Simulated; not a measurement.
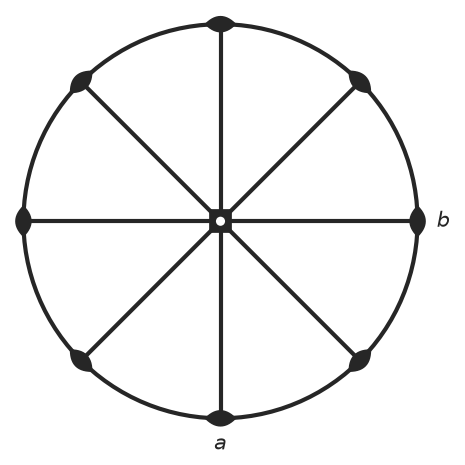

Stereographic projection: heavy lines are mirror planes (a heavy rim: a mirror in the plane of the page); lens, triangle, square and hexagon are 2-, 3-, 4- and 6-fold axes, a lens in an open square is −4, a triangle in an open hexagon −6; thin dashed diameters join the ends of axes that lie in the page; a small open circle marks inversion. The c axis points at the viewer. Computed from the symmetry operations of a computed or model structure of composition ZrH2, which need not be its known form.

> Which point group is this?

4/mmm (D4h), order 16, tetragonal system: one fourfold axis, four twofold axes, five mirror planes, an inversion centre.

> Can such a crystal be piezoelectric, pyroelectric or chiral?

It is centrosymmetric, so neither piezoelectric nor pyroelectric; it is not chiral.

Timing: the PBE cell relaxation behind this (6 atoms in its input) needed 25 s of wall time on one thread of Intel Xeon 6975P-C (Granite Rapids), with a peak memory of 0.56 GiB. The host was shared, so the time is rough. The program was a development build.
